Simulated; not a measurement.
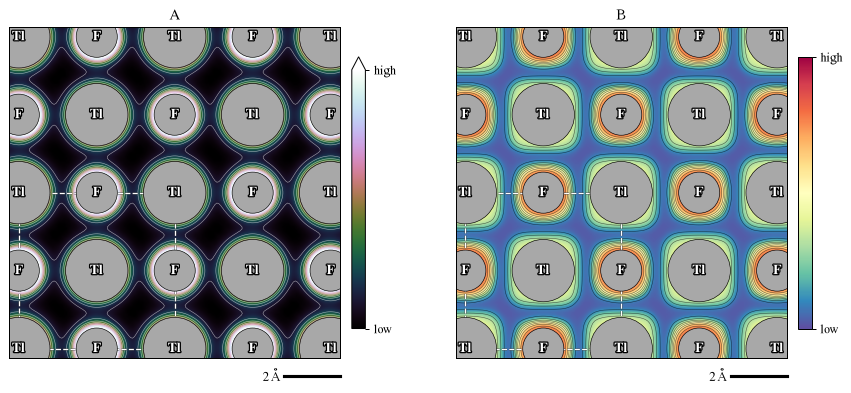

TlF: 2 fields on the (010) plane of the conventional cell, with unlabelled colour scales. Grey discs cover the atomic cores.

Space group Fm-3m; started from the rocksalt prototype, which need not be the ambient phase.

Computed with an electronic-structure code, DFT, r2SCAN, plane waves, PAW.

```cif
data_structure
_symmetry_space_group_name_H-M 'P 1'
_symmetry_Int_Tables_number 1
_cell_length_a 5.5659
_cell_length_b 5.5659
_cell_length_c 5.5659
_cell_angle_alpha 90.000
_cell_angle_beta 90.000
_cell_angle_gamma 90.000
_cell_volume 172.43
loop_
_atom_site_label
_atom_site_type_symbol
_atom_site_fract_x
_atom_site_fract_y
_atom_site_fract_z
_atom_site_occupancy
Tl1 Tl 0.00000 0.00000 0.00000 1
Tl2 Tl 0.50000 0.50000 0.00000 1
Tl3 Tl 0.50000 0.00000 0.50000 1
Tl4 Tl 0.00000 0.50000 0.50000 1
F1 F 0.50000 0.00000 0.00000 1
F2 F 0.00000 0.50000 0.00000 1
F3 F 0.00000 0.00000 0.50000 1
F4 F 0.50000 0.50000 0.50000 1
```

**Which field does each panel show? The fields are: electron localisation function and valence pseudo-density.**

Panel A: valence pseudo-density. Panel B: electron localisation function. From the grid: Tl–F (2.78 Å): the density is about 0.16 e/Å³ at the midpoint; the ELF is about 0.10 at the midpoint; no shared electron pair shows on this line.

Time and hardware: the r2SCAN single point behind this (2 atoms in its input) took 1.2 s of wall time on 4 threads of Arm Neoverse V1, with a peak memory of 0.43 GiB. Launch command: `dft run input.yaml --threads 4 --pin off --max-ram 4608MiB --backend cpu --events-out ev --progress --plain --runs-dir out`. The host was shared, so the time is rough. The program was a development build.
